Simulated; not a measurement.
## Run report: ZnSe, Wannier-function calculation

- system: ZnSe (P6₃/mmc, 4 atoms in the cell)
- method: maximally localised Wannier functions of r2SCAN bands, plane waves, PAW, no spin polarisation

The structure was built on a prototype by a generator. The geometry comes from this level: r2SCAN. It belongs to a series of runs on one base structure; here: anion s p.

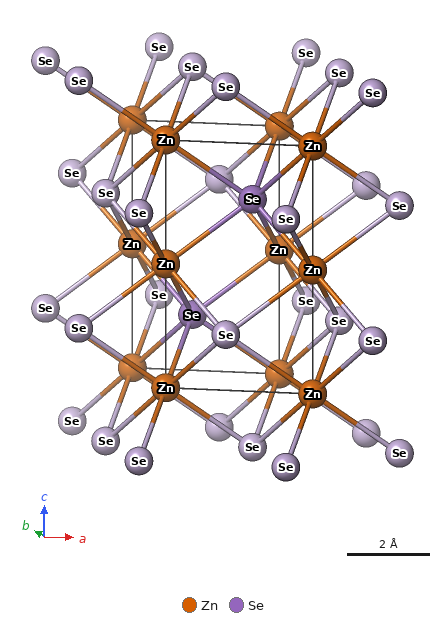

**Figure 1.** The structure as given in the input (ball-and-stick view of the cell of the calculation, seen slightly off an axis; neighbours outside the cell are drawn fainter). Near neighbours in the crystal (not all of them lie inside the picture): Zn has 6 Se at 2.67 Å; Se has 6 Zn at 2.67 Å.

Results in brief:

- outcome: converged
- space group (tolerance 0.01 Å): P6₃/mmc (194)
- electrons treated: 56
- free energy: −17609.6588 eV
- total spread of the Wannier functions: 21.631 Å²
- Fermi energy: 9.262 eV
- band gap: none (metallic)
- hardware: 4 threads of AMD EPYC (Zen 3), 189 GiB of memory available, shared host
- wall time: 21 s (CPU time 53 s)
- peak memory: 0.61 GiB

The input:
```yaml
crystal:
  lattice:
    - [3.7796697619, 0.0, 0.0]
    - [-1.889834881, 3.2732900317, 0.0]
    - [0.0, 0.0, 6.1318974053]
  atoms:
    - { symbol: Zn, position: [0.0, 0.0, 0.0] }
    - { symbol: Zn, position: [0.0, 0.0, 0.5] }
    - { symbol: Se, position: [0.3333333333, 0.6666666667, 0.25] }
    - { symbol: Se, position: [0.6666666667, 0.3333333333, 0.75] }
kpoints:
  mp_grid: { grid: [6, 6, 4] }
  band_path:
    path:
      - [[0.0, 0.0, 0.0], [0.5, 2.623923783392e-17, 1.157954173469e-34], [0.3333333333333, 0.3333333333333, 6.773029517344e-35], [0.0, 0.0, 0.0], [-1.368213194896e-52, -3.916595282169e-52, 0.5], [0.5, 2.623923783392e-17, 0.5], [0.3333333333333, 0.3333333333333, 0.5], [-1.368213194896e-52, -3.916595282169e-52, 0.5]]
      - [[0.5, 2.623923783392e-17, 0.5], [0.5, 2.623923783392e-17, 1.157954173469e-34]]
      - [[0.3333333333333, 0.3333333333333, 0.5], [0.3333333333333, 0.3333333333333, 6.773029517344e-35]]
    npoints: 10
hamiltonian:
  xc: r2scan
scf:
  occupations: { method: fermi_dirac, width: 0.02 }
  n_extra_bands: 6
output:
  forces: false
  stress: false
  eigenvalues: true
  wannier:
    kmesh: [6, 6, 4]
    projections: [{ species: Se, l: s, shell: 4 }, { species: Se, l: p, shell: 4 }]
    minimise: true
    write_hr: true
    conv_tol: 1.0e-08
    max_iter: 3000
  write_density: true
  write_potential: true
  elf: true
  volumetric_format: npy
```

File wannier.win:
```
! dft wannier90 interface
! projections by site (counted from 0) and shell: 2 4S, 3 4S, 2 4P, 3 4P
! states of the run's bands (counted from 1): 11-12, 23-28
! their least projectability: 0.5842
num_bands = 8
num_wann  = 8
num_iter  = 2000
conv_tol = 1e-8
conv_window = 5
guiding_centres = true
write_hr = true

begin unit_cell_cart
Ang
        3.779669761887714   2.8867582428855995e-11                      0.0
      -1.8898348809688568        3.273290031696207                      0.0
                      0.0                      0.0             6.1318974053
end unit_cell_cart

begin atoms_frac
Zn                       0.0                      0.0                      0.0
Zn                       0.0                      0.0                      0.5
Se        0.3333333333333333       0.6666666666666667                     0.25
Se        0.6666666666666667       0.3333333333333333                     0.75
end atoms_frac

mp_grid = 6 6 4
```

Launch command:
```bash
dft run input.yaml --threads 4 --pin off --max-ram 3686MiB --backend cpu --events-out ev --progress --plain --runs-dir out
```

Output:
```
scf.n_extra_bands = 6 over 28 filled bands (N_el = 56.0): the run solves 34 bands
Engine: dft, x86_64-unknown-linux-gnu
Pseudopotentials: kind: paw
Pseudopotential: Zn, paw, valence charge 12, recommended cutoff 500 eV (meta_gga), Zn.paw
Pseudopotential: Se, paw, valence charge 16, recommended cutoff 500 eV (meta_gga), Se.paw
Functional definition: r2SCAN
  parameter k0 = 0.174
  parameter k1 = 0.065
  parameter a1 = 4.9479
  exchange = r2scan_x(k0 = k0, k1 = k1, a1 = a1)
  correlation = r2scan_c
Crystal: 4 atoms, lattice volume = 75.864 Å³
Basis set: ecut = 500 eV, 1943 PW (Γ), exchange–correlation on 120×120×180 points (64 copies of the dense FFT grid, shifted against one another)
Bands: 34, of which v1, the nominal top of the filled ones, is band 28 counted from 1 (27 counted from 0)
Symmetry: 24 space group operations
Space group: P63/mmc (ITA 194), of the structure as read, at distance tolerance 4.2e-5 Å
k-points: 21 of 144
Non-local potential: Zn, projectors of the file, l = 0: 2, l = 1: 2, l = 2: 3, l = 3: 1
Non-local potential: Se, projectors of the file, l = 0: 2, l = 1: 2, l = 2: 3, l = 3: 1
PAW form: soft (Blöchl's): semilocal exchange-correlation on the pseudo side does not see the compensation charge
PAW frozen core: Zn, regenerated for the run's functional (the file was generated under x = pbe(κ = 0.804, μ = 0.2195149727645171), c = pbe(β = 0.06672455060314922))
PAW frozen core: Se, regenerated for the run's functional (the file was generated under x = pbe(κ = 0.804, μ = 0.2195149727645171), c = pbe(β = 0.06672455060314922))
PAW one-centre angular grid: Zn, 590 points (default); XC on 261 of its mesh's 2673 points in the sphere
PAW one-centre angular grid: Se, 590 points (default); XC on 160 Gauss nodes
Initial density: superposition of atomic densities (neutral atoms: chi_scale 0, normalization atom), corrected by the library's trained network
Initial wavefunctions: pseudopotential atomic-orbital guess
Functional: x = r2scan, c = r2scan; τ floored in thin density (d = 2e-4 eV/Å³)
SCF iter   1: F=—  HF=-17609.659277 eV  |F-HF|=—  |Δ(HF+E_count)|=         —  Δρ=1.71e-2  dr2=1.17e-1  dr2_τ=1.02e-2  ethr=1.77e-3  ⟨swp⟩=6.2  Hψ=3073  notcnv=0
preconditioner: auto → LDOS  [insulator: Δε(μ)=0.061 eV  Ē_g=11.908 eV  σ=0.020 eV  W_gap=0.60  n_scr=22 (ndim 8)  ℏωp=25.6 eV  f_vac=0.013  D(μ)=0.67/eV (n_scr^D=2)  ε∞_Penn≈5.6  β→1.0]
SCF iter   2: F=—  HF=-17609.758798 eV  |F-HF|=—  |Δ(HF+E_count)|=   9.95e-2  Δρ=1.85e-2  dr2=1.40e-1  dr2_τ=1.32e-3  ethr=2.09e-4  ⟨swp⟩=2.8  Hψ=1609  notcnv=0  defer=35
SCF iter   3: F=—  HF=-17609.659468 eV  |F-HF|=—  |Δ(HF+E_count)|=   9.93e-2  Δρ=1.31e-3  dr2=1.15e-3  dr2_τ=7.24e-5  ethr=2.09e-4  ⟨swp⟩=2.1  Hψ=1120  notcnv=0  defer=35
SCF iter   4: F=—  HF=-17609.658877 eV  |F-HF|=—  |Δ(HF+E_count)|=   5.91e-4  Δρ=2.18e-4  dr2=4.87e-5  dr2_τ=5.27e-6  ethr=2.06e-6  ⟨swp⟩=2.0  Hψ=1544  notcnv=0  defer=35
SCF iter   5: F=—  HF=-17609.658819 eV  |F-HF|=—  |Δ(HF+E_count)|=   5.79e-5  Δρ=9.72e-5  dr2=4.14e-6  dr2_τ=1.69e-7  ethr=8.70e-8  ⟨swp⟩=2.0  Hψ=1268  notcnv=0  defer=35
SCF iter   6: F=—  HF=-17609.658820 eV  |F-HF|=—  |Δ(HF+E_count)|=   8.56e-7  Δρ=2.53e-5  dr2=4.71e-7  dr2_τ=7.48e-9  ethr=7.39e-9  ⟨swp⟩=2.1  Hψ=1098  notcnv=0  defer=35
SCF iter   7: F=-17609.658820 eV  HF=-17609.658820 eV  |F-HF|=6.98e-10  |Δ(HF+E_count)|=   7.81e-8  Δρ=3.48e-6  dr2=4.95e-9  dr2_τ=4.50e-10  ethr=1.79e-10  ⟨swp⟩=7.2  Hψ=2450  notcnv=0
SCF 1 converged in 7 iterations: F = -17609.658820 eV  dr2 = 4.95e-9
  greatest PAW one-centre occupation: 1.000 electrons in one spin orbital (limit 2), on the Se atom at site 3 (counted from 0), in its partial waves of l = 2
```

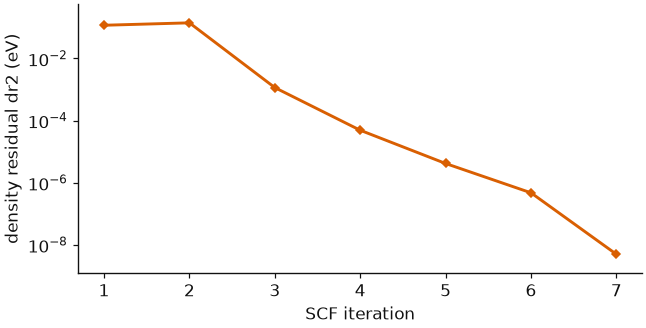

**Figure 2.** Convergence of the self-consistent field: density residual dr2 against the SCF iteration. The residual falls almost steadily, with no more than small rises.

```
NSCF: frozen V_eff on 93 k-points
NSCF: frozen V_eff on 25 k-points
the Wannier pass solved 25 of the 144 points of its mesh, and has the states at the others by symmetry: states obtained by the crystal's operations at points that were solved too leave a residual of 5.02e-13 eV (read by the count's bands and the next), within 5.56e-6 eV
SCF converged after 7 iterations
Free energy (F): -17609.658820 eV
Harris-Foulkes:  -17609.658820 eV  (|F-HF|=6.98e-10)
Internal energy: -17609.657513 eV  (E = F + TS)
E sigma→0 (E₀):  -17609.658167 eV
Entropy (-TS):   -0.001306 eV (-0.327 meV/atom)
Fermi energy:    9.262110 eV
--- Per-component energies (eV) ---
  E_band       = -661.162542
  E_kinetic    = 499.714998
  E_local      = -7705.226810  (includes V_loc(G=0)·N_el)
  E_nonlocal   = 50.533463
  E_hartree    = 3605.928269
  E_xc         = -443.636854
  E_vxc        = -316.724705  (∫ρ·V_xc dr)
  E_paw        = -7555.879247  (= ΣΔE_a)
  E_vpaw       = -416.851091  (= ΣTr[D̂ρ^β])
  E_aug_tail   = -0.000486  (compensation charges beyond the density's cutoff)
  E_vtau       = 15.531836  (kinetic-family band-sum trace: ∫τ·v_τ [+ j·A + Jᵃ·Aᵃ] dr)
  E_ewald      = -6057.196069
  E_core_change = -3.894778  (= ΣΔE_core)
  E_smearing   = -0.001306  (= −TS)
  E_closure    = -0.000000  (closes the sum)
  Σ components = -17609.658820   (vs F -17609.658820, Δ=0.00e0)
--- Band table (eV; the first three rows and the last of 21) ---
  k-point 0: bands = ["-38.5083", "-38.5083", "-38.5076", "-38.5076", "-38.5053", "-38.5050", "-38.5038", "-38.5038", "-38.5038", "-38.5038", "-5.1731", "-3.6918", "1.9104", "2.0579", "2.0579", "2.1604", "2.3756", "2.3756", "2.3790", "2.3790", "2.5290", "2.5290", "3.6002", "8.5865", "8.5865", "8.8132", "9.0602", "9.0602", "10.3906", "12.8271", "15.8458", "15.8458", "17.4257", "17.5167"]
  k-point 1: bands = ["-38.5082", "-38.5082", "-38.5077", "-38.5077", "-38.5053", "-38.5051", "-38.5038", "-38.5038", "-38.5038", "-38.5038", "-5.0063", "-3.9819", "2.1058", "2.1058", "2.1287", "2.2004", "2.3371", "2.3371", "2.3930", "2.3930", "2.4967", "2.4967", "3.9691", "7.2709", "8.6768", "8.6768", "9.0120", "9.0120", "11.6269", "12.8801", "15.7508", "15.7508", "16.6091", "16.6091"]
  k-point 2: bands = ["-38.5080", "-38.5080", "-38.5080", "-38.5080", "-38.5052", "-38.5052", "-38.5038", "-38.5038", "-38.5038", "-38.5038", "-4.5506", "-4.5506", "2.2232", "2.2232", "2.2232", "2.2232", "2.2577", "2.2577", "2.4386", "2.4386", "2.4386", "2.4386", "5.3062", "5.3062", "8.8657", "8.8657", "8.8657", "8.8657", "12.6732", "12.6732", "15.8747", "15.8747", "15.8747", "15.8747"]
  k-point 20: bands = ["-38.5082", "-38.5082", "-38.5082", "-38.5082", "-38.5047", "-38.5047", "-38.5034", "-38.5034", "-38.5033", "-38.5033", "-3.4744", "-3.4744", "2.1040", "2.1040", "2.3147", "2.3147", "2.3495", "2.3495", "2.4574", "2.4574", "2.6806", "2.6806", "3.9751", "3.9751", "4.9726", "4.9726", "8.8354", "8.8354", "12.7074", "12.7074", "13.7375", "13.7375", "17.3460", "17.3460"]
Wannier search: line search 1 of at most 3000: gauge-dependent spread (as the search counts it) 4.0120742 Å², largest recent change 7.2e-1 Å² and fall left 5.6e-3 Å² against conv_tol 1.0e-8 Å², 0 stops escaped
```

File wannier.spreads.toml:
```
omega_i_ang2 = 19.73524598869932
omega_d_ang2 = 0.05289669908230736
omega_od_ang2 = 1.843023266364653
omega_total_ang2 = 21.63116595414628
least_projectability = 0.5841518951415869
b_vectors_match_mmn = true
n_iter = 34
converged = true
rejected_fitted_steps = 1

[[wannier]]
r = [2.422201008792718, 0.7837348609799961, 4.7377369236110365]
spread = 2.5522988212147304

[[wannier]]
r = [-0.00000010344845870898686, 1.567470248252264, 1.6717889777681887]
spread = 2.5522994276204978

[[wannier]]
r = [1.3574697161911409, 0.7837351967107394, 4.737739075676983]
spread = 2.5522997331402664

[[wannier]]
r = [-0.5323654582705084, 2.4895544595355186, 1.671790077154062]
spread = 2.552300122950017

[[wannier]]
r = [1.8898350472903322, 1.705818608138809, 4.737740229591588]
spread = 2.552300477890469

[[wannier]]
r = [0.5323648530940969, 2.4895542632979932, 1.6717914323443301]
spread = 2.552300645392517

[[wannier]]
r = [0.0000006798595966472995, 2.1821944171309684, 1.107166480196978]
spread = 3.158682716956105

[[wannier]]
r = [1.8898337978741857, 1.0910980091408533, 4.173115543398432]
spread = 3.158684008981872

[[curvature_check]]
after_line_search = 12
omega_tilde_before_ang2 = 3.043268326932827
krylov_steps = 44
lowest_ritz_value_ang2 = -2.1016233000997118
residual_ang2 = 2.0932555537740186e-17
settled = true
first_negative_step = 3
curvature_along_ang2 = -1.2921561653043023
angle_rad = 0.8177045371520179
omega_tilde_after_ang2 = 2.7107518459092894
outcome = "escaped"

[[curvature_check]]
after_line_search = 34
omega_tilde_before_ang2 = 1.8959199654469605
krylov_steps = 36
lowest_ritz_value_ang2 = 0.34609998021746047
residual_ang2 = 5.127356038632403e-9
settled = true
outcome = "no-negative-curvature"
```

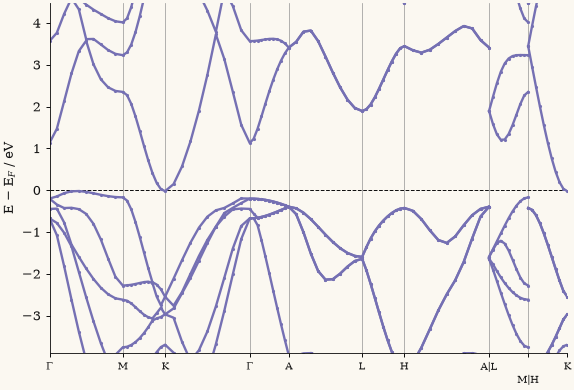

**Figure 3.** Band structure along Γ–M–K–Γ–A–L–H–A|L–M|H–K, with energies from the Fermi level.

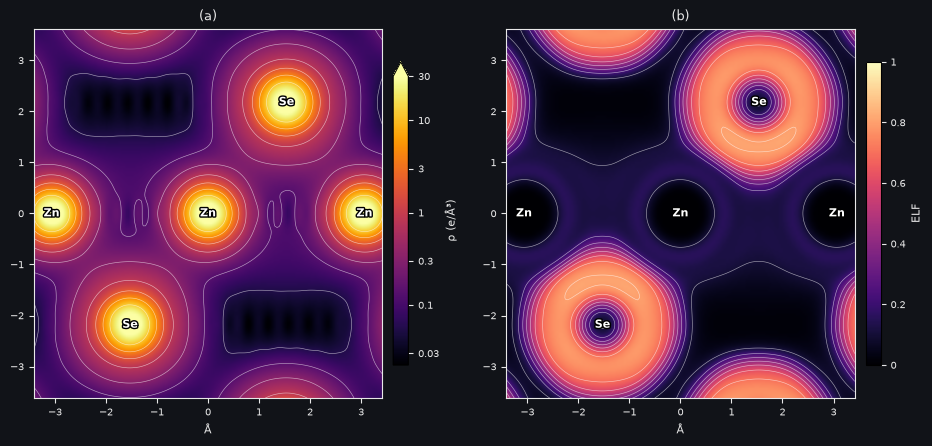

**Figure 4.** (a) valence electron density; (b) electron localisation function on the (110) plane of the conventional cell. The section cuts through Zn and Se sites. Zn–Se (2.67 Å): ρ is about 0.31 e/Å³ halfway, with its minimum of 0.28 e/Å³ about 1.2 Å from Zn; the ELF peaks at about 0.80 in the valence shell of Se, 0.9 Å from its nucleus, and drops to about 0.15 between the two atoms. Away from the nuclei the density in this plane falls to 0.02 e/Å³ at its lowest. The plotted fields are those of the smooth pseudo-waves, so they aren't physical inside the PAW spheres.

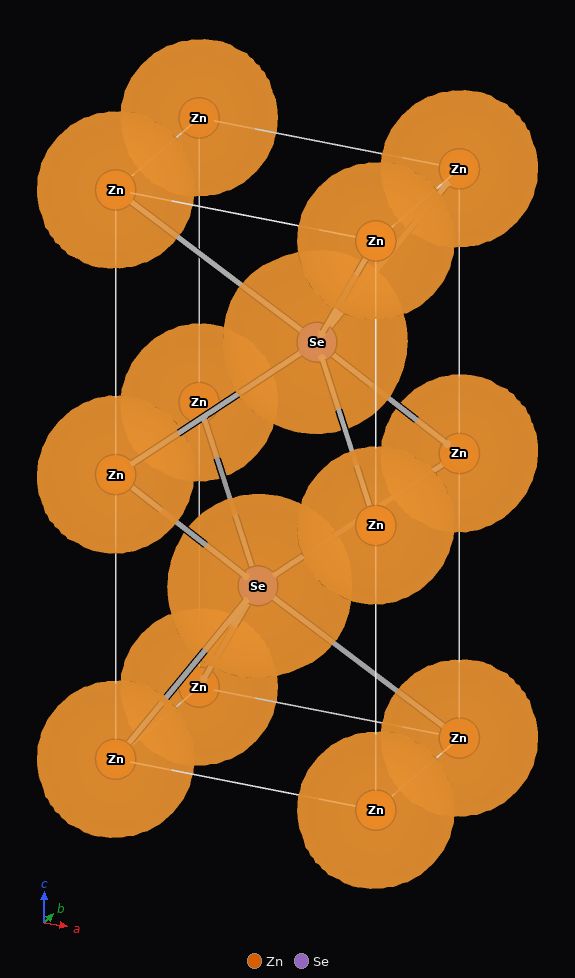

**Figure 5.** Isosurface of the valence electron density at 0.6 e/Å³ (orange), seen slightly off an axis. Sticks mark near contacts. The outline is the cell set on symmetry axes. At this value the density breaks into separate islands; it holds about 80 % of the electrons treated as valence. It is pinched off along the Zn–Se (2.67 Å) contacts. On the grid the lowest density along these lines, outside the cores, is 0.28 e/Å³ (Zn–Se, 2.67 Å).

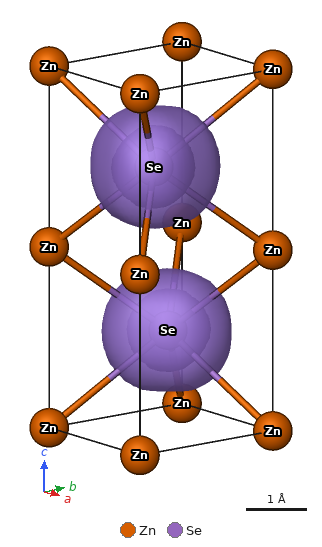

**Figure 6.** Isosurface of the electron localisation function at 0.75 (purple), seen slightly off an axis. Core shells and regions of very low density are left out. Sticks mark near contacts. The outline is the cell set on symmetry axes. Along the contacts the grid gives the following. Zn–Se (2.67 Å): the ELF peaks at about 0.80 in the valence shell of Se, 0.9 Å from its nucleus, and drops to about 0.15 between the two atoms.
